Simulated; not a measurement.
## Electronic structure of Cd2SeS in real space

```
S Se Cd
1.0
     3.96983    0.00000    0.00000
    -1.98491    3.43797    0.00000
     0.00000    0.00000   19.48575
S Se Cd
3 3 6
Direct
  0.00000 0.00000 0.00000
  0.66667 0.33333 0.33333
  0.33333 0.66667 0.66667
  0.33333 0.66667 0.16667
  0.00000 0.00000 0.50000
  0.66667 0.33333 0.83333
  0.00000 0.00000 0.25321
  0.66667 0.33333 0.58655
  0.33333 0.66667 0.91988
  0.66667 0.33333 0.08012
  0.33333 0.66667 0.41345
  0.00000 0.00000 0.74679
```

Space group R-3m; started from the ordered alloy on rocksalt lattice prototype, which need not be the ambient phase.

These are results of DFT, PBE, plane waves, PAW, not measurements.

Core electrons are frozen (PAW), and the valence fields are smoothed inside the atomic spheres.

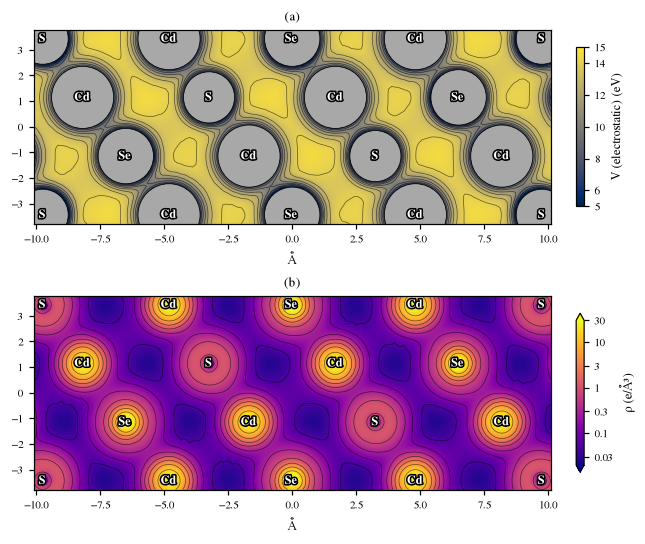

Figure 1. (a) electrostatic potential (local pseudopotential plus Hartree) felt by an electron; (b) valence pseudo-density on the (110) plane of the conventional cell. Grey discs cover the atomic cores in the potential map.

**Describe what can be read from this map.**

The plane passes through S, Se and Cd nuclei.
Cd–S (2.77 Å): the density is about 0.26 e/Å³ at the midpoint.
Cd–Se (2.85 Å): the density is about 0.26 e/Å³ at the midpoint.
Between the atoms the lowest density in this plane is 0.03 e/Å³.
Outside the cores the potential energy rises away from the atoms and is highest about 2.4 Å from the nearest atoms; its zero is arbitrary.

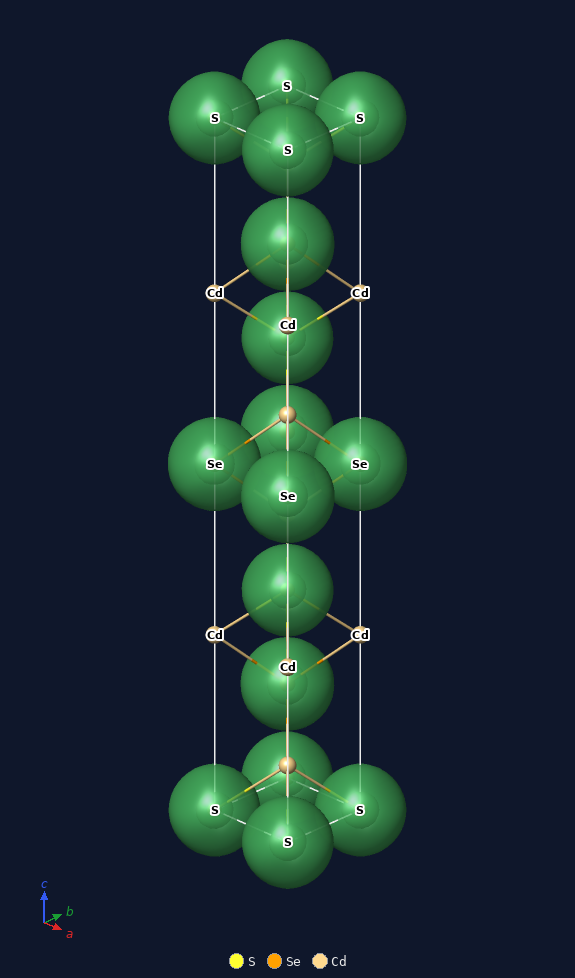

Figure 2. Isosurface of the electron localisation function at 0.65 (green), seen at an oblique angle. Only the valence region is drawn (cores and ρ < 0.01 e/Å³ removed). Sticks mark near contacts.

**Where are the electrons localised?**

At this value the surface marks out three regions wrapped around S (the valence shell of each) and three regions wrapped around Se (the valence shell of each), counted in one cell of 12 atoms. Any copies at cell faces, edges or corners count once. Along the contacts the grid gives the following. Cd–S (2.77 Å): the ELF peaks at about 0.85 in the valence shell of S, 0.8 Å from its nucleus, and drops to about 0.15 between the two atoms. Cd–Se (2.85 Å): the ELF is about 0.30 at the midpoint and 0.15 at its lowest between the atoms.

Cost: the PBE relaxation behind this (4 atoms in its input) took 84 s on 2 threads (processor not recorded). Command: `dft run input.yaml --threads 2 --pin off --max-ram 2211MiB --backend cpu --events-out ev --progress --plain --runs-dir out`. The program was a development build.
